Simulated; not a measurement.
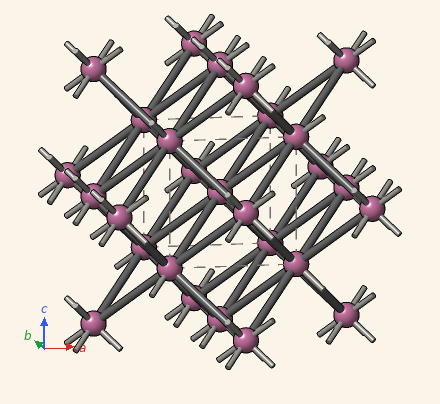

The picture shows a finite piece of the underlying net of a crystal structure, nodes on the atoms' positions. Nodes are coloured by topological kind. Edges to nodes outside the piece are drawn as stubs.

What net is this?

A uninodal 8-connected, three-periodic net. It is the bcu net, known from CsCl and the body-centred cubic metals.

Give point symbol and coordination sequence.

4²⁴·6⁴, sequence 8, 26, 56, 98, 152.

The net was derived as follows. CdTe (space group Pm-3m, No. 221). Coordinates: the input geometry of an electronic-structure calculation (not necessarily at equilibrium); the starting structure was generated, so it need not be a known form of this composition. Bonds are taken as Cd–Te below 3.7 Å. The graph is simplified in the usual way: terminal and isolated atoms are pruned, two-connected atoms become edges. Cd and Te are 8-connected nodes.

The r2SCAN single point behind this (2 atoms in its input) took 0.74 s on 4 threads (processor not recorded). The command was `dft run input.yaml --threads 4 --pin off --max-ram 3686MiB --backend cpu --events-out ev --progress --plain --runs-dir out`. The program was a development build.
